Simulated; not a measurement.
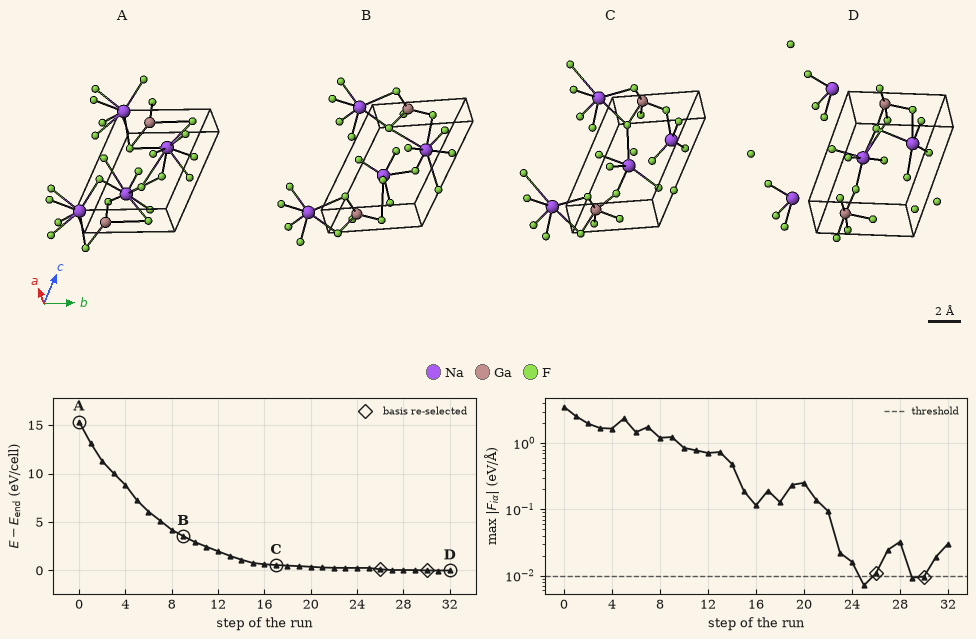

Frames of a relaxation of crystalline Na3GaF6 (built on the Pr3NF6-1 type type), marked on the history of the run. A ball-and-stick model of the cell of the calculation, seen from a free direction.

Level of theory: DFT, PBEsol, plane waves, PAW.

Input
```yaml
crystal:
  lattice:
    - [3.90106425, 0.0, 0.0]
    - [0.03358083, 5.79630276, 0.0]
    - [1.7291789, 2.83090979, 6.08371373]
  atoms:
    - { symbol: Na, position: [0.958818, 0.037258, 0.000417] }
    - { symbol: Na, position: [0.339, 0.345305, 0.30847] }
    - { symbol: Na, position: [0.679705, 0.644128, 0.692477] }
    - { symbol: Ga, position: [0.445121, 0.2761, 0.000778] }
    - { symbol: F, position: [0.807097, 0.070047, 0.354998] }
    - { symbol: F, position: [0.297534, 0.647079, 0.488613] }
    - { symbol: F, position: [0.873762, 0.591571, 0.252136] }
    - { symbol: F, position: [0.504214, 0.760255, 0.994365] }
    - { symbol: F, position: [0.87425, 0.27137, 0.64338] }
    - { symbol: F, position: [0.168499, 0.882887, 0.712366] }
kpoints:
  mp_grid: { grid: [6, 4, 4] }
hamiltonian:
  xc: pbesol
scf:
  occupations: { method: fermi_dirac, width: 0.03 }
relax:
  f_tol: 0.01
  cell: {}
  max_steps: 120
```

Launched with:
```bash
dft run input.yaml --threads 4 --pin off --max-ram 4608MiB --backend cpu --events-out ev --progress --plain --runs-dir out
```

What happens along the run?

Answer. The run was cut off at its time limit before it had confirmed the relaxation, so the last structure need not be the relaxed one. Over 30 accepted moves (32 points after the start) the energy falls by 15.355 eV per cell of the calculation. The largest force component goes from 3.5 to 0.03 eV/Å. Pressure: 1.56 GPa at the start and −0.08 GPa at the end. The SCF was repeated twice at an unchanged geometry on a basis and grid sized afresh for the cell, which shifted the energy by 0.142 eV per cell of the calculation at most. The largest move relative to the cell is that of F6, 2.62 Å along [0 1 −1]. By element the largest moves are F 2.62 Å, Na 2.03 Å, Ga 0.57 Å. The drawn cell changes as follows: a 3.901 → 3.850 Å (−1.3 %), b 5.796 → 6.266 Å (+8.1 %), c 6.929 → 7.421 Å (+7.1 %), α 65.8° → 71.8°, β 75.5° → 59.0°; the volume changes by +3.9 %. Among the contacts that change: Na2–F5 6.518 → 3.116 Å, Na2–F5 (another image) 2.498 → 5.024 Å, Na3–F7 5.020 → 2.556 Å, Na3–F6 2.291 → 4.594 Å. New bonds form: Ga4–F5 (2.96 → 1.93 Å), Ga4–F6 (3.74 → 1.90 Å), Ga4–F7 (3.46 → 1.88 Å), Na1–F6 (3.56 → 2.41 Å). Bonds break: Na1–F7 (2.42 → 3.87 Å), Na1–F9 (2.39 → 3.78 Å), Na2–F5 (2.41 → 3.25 Å), Na2–F5 (2.50 → 5.02 Å). Bond angles that change, for instance: F8–Na3–F9 136.2° → 60.4°, F7–Na2–F9 115.5° → 169.6°, F6–Na3–F9 59.5° → 111.4°. The space group stays P1 (No. 1). From step 0 to 9: F9 moves most (1.47 Å), volume −1.2 %, energy −11.810 eV per cell of the calculation. From step 9 to 17: F6 moves most (1.32 Å), volume −1.8 %, energy −2.984 eV per cell of the calculation. From step 17 to 32: F6 moves most (0.98 Å), volume +7.1 %, energy −0.561 eV per cell of the calculation.

Time and hardware: the PBEsol relaxation behind this (10 atoms in its input) was stopped at its time limit after 5.7 min of wall time on 4 threads of Arm Neoverse V2, with a peak memory of 0.68 GiB. The host was shared, and the program was a development build.
